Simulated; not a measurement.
**Run report: CuO, density-of-states calculation (part 1 of 3)**

CuO (4 atoms in the cell), computed with DFT with r2SCAN, PAW plane waves, spin-polarised.

The structure is a generated one, with these elements put on the sites of a known structure type; it need not be a known phase. It belongs to a series of runs on one base structure; here: another self-consistent electronic state.

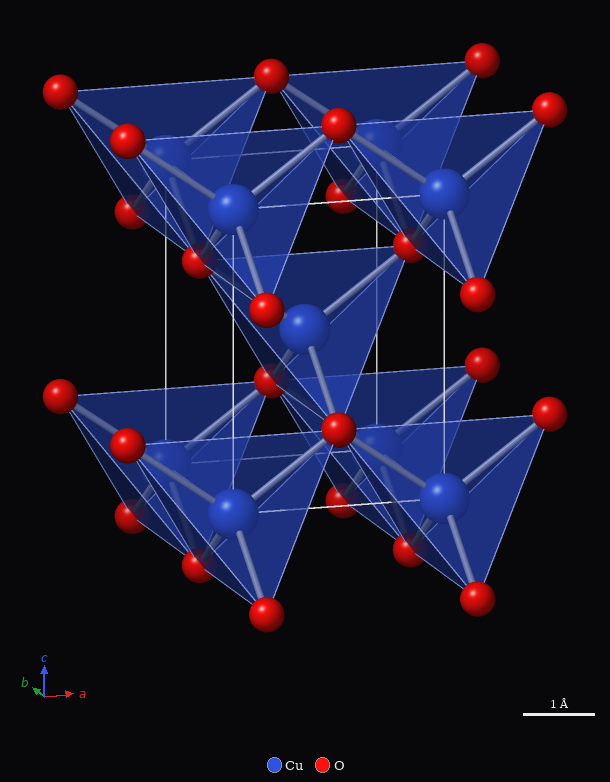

The input geometry (polyhedral view of the cell of the calculation, seen slightly off an axis; polyhedra are completed across the faces of the cell).

Results in brief:

- outcome: converged
- space group (tolerance 0.01 Å): F-43m (216)
- electrons treated: 50
- free energy: −14396.5362 eV
- Fermi energy: 10.306 eV
- net moment of the cell: 0.00 μB
- integrated absolute moment: 0.25 μB
- pressure: 1.57 GPa
- electronic character: metal
- largest force (length of the vector): under 0.001 eV/Å
- hardware: 1 thread of an Arm (aarch64) CPU, shared host
- wall time: 1.8 min
- peak memory: 0.42 GiB

Remarks:

Warnings of the run: no lower state was ruled out. This electronic state lies 15 meV per atom above the lowest one found.

The input:
```yaml
crystal:
  lattice:
    - [2.22477248, 2.22477248, 0.0]
    - [-2.22477248, 2.22477248, 0.0]
    - [0.0, 0.0, 4.44954497]
  atoms:
    - { symbol: Cu, position: [0.0, 0.0, 0.0], spin: 1.0 }
    - { symbol: Cu, position: [0.5, 0.5, 0.5], spin: -1.0 }
    - { symbol: O, position: [0.5, 0.0, 0.25] }
    - { symbol: O, position: [0.0, 0.5, 0.75] }
kpoints:
  mp_grid: { grid: [7, 7, 5], shift: [0, 0, 0] }
magnetization:
  spin_polarized: true
scf:
  occupations: { method: gaussian, width: 0.0325 }
  lower_state_search: "off"
  max_iter: 200
hamiltonian:
  pseudopotentials: { kind: paw }
  xc: r2scan
basis:
  ecutwfc: 500
  fft_grid_basis: typed
output:
  forces: true
  stress: true
  eigenvalues: true
  bader: true
  populations: true
  elf: true
  write_potential: true
  volumetric_format: npy
  dos:
    e_range: [-12, 8]
    de: 0.05
    projected: { site_lists: { Cu: [Cu], O: [O] } }
checkpoint:
  read: saved_state
```

The program's output:
```
Engine: dft, aarch64-unknown-linux-gnu
Pseudopotentials: kind: paw
Pseudopotential: Cu, paw, valence charge 19, recommended cutoff 500 eV (meta_gga), Cu.paw
Pseudopotential: O, paw, valence charge 6, recommended cutoff 500 eV (meta_gga), O.paw
Functional definition: r2SCAN
  parameter k0 = 0.174
  parameter k1 = 0.065
  parameter a1 = 4.9479
  exchange = r2scan_x(k0 = k0, k1 = k1, a1 = a1)
  correlation = r2scan_c
Crystal: 4 atoms, lattice volume = 44.047 Å³
Basis set: ecut = 500 eV, 1093 PW (Γ), exchange–correlation on 96×96×144 points (64 copies of the dense FFT grid, shifted against one another)
Bands: 32, of which v1, the nominal top of the filled ones, is band 25 counted from 1 (24 counted from 0)
Symmetry: 8 space group operations
Space group: P-4m2 (ITA 115), of the structure as read, at distance tolerance 3.5e-5 Å
Magnetic group: BNS 115.290 (UNI 950), of the structure as read, at distance tolerance 3.5e-5 Å
k-points: 30 of 245 (time reversal used)
Non-local potential: Cu, projectors of the file, l = 0: 3, l = 1: 2, l = 2: 3, l = 3: 1
Non-local potential: O, projectors of the file, l = 0: 2, l = 1: 2, l = 2: 1
PAW form: soft (Blöchl's): semilocal exchange-correlation on the pseudo side does not see the compensation charge
PAW frozen core: Cu, regenerated for the run's functional (the file was generated under x = pbe(κ = 0.804, μ = 0.2195149727645171), c = pbe(β = 0.06672455060314922))
PAW frozen core: O, regenerated for the run's functional (the file was generated under x = pbe(κ = 0.804, μ = 0.2195149727645171), c = pbe(β = 0.06672455060314922))
PAW one-centre angular grid: Cu, 590 points (default); XC on 160 Gauss nodes
PAW one-centre angular grid: O, 302 points (default); XC on 160 Gauss nodes
Initial density: read from a saved state, or passed on in memory by an earlier SCF of this step, an earlier step, the calling program or the single point that the run made first
Starting moments: Σ|m| = 2 μB on 2 of 4 sites; this step starts from the density that it was given
Initial wavefunctions: pseudopotential atomic-orbital guess
Functional: x = r2scan, c = r2scan; τ floored in thin density (d = 2e-4 eV/Å³)
the translation (0.5, 0.5, 0.5) carries every atom to within crystal.symmetry.tolerance of an atom of its element with the starting moment reversed, but both spin channels are solved: the run starts from a saved state that isn't shown to keep it, or this solve from the single point that its walk made first
iter 1 solved again at ethr=5.94e-6 eV; its pass at ethr=3.10e-3 eV (dr2=2.97e-3 eV) is discarded
```
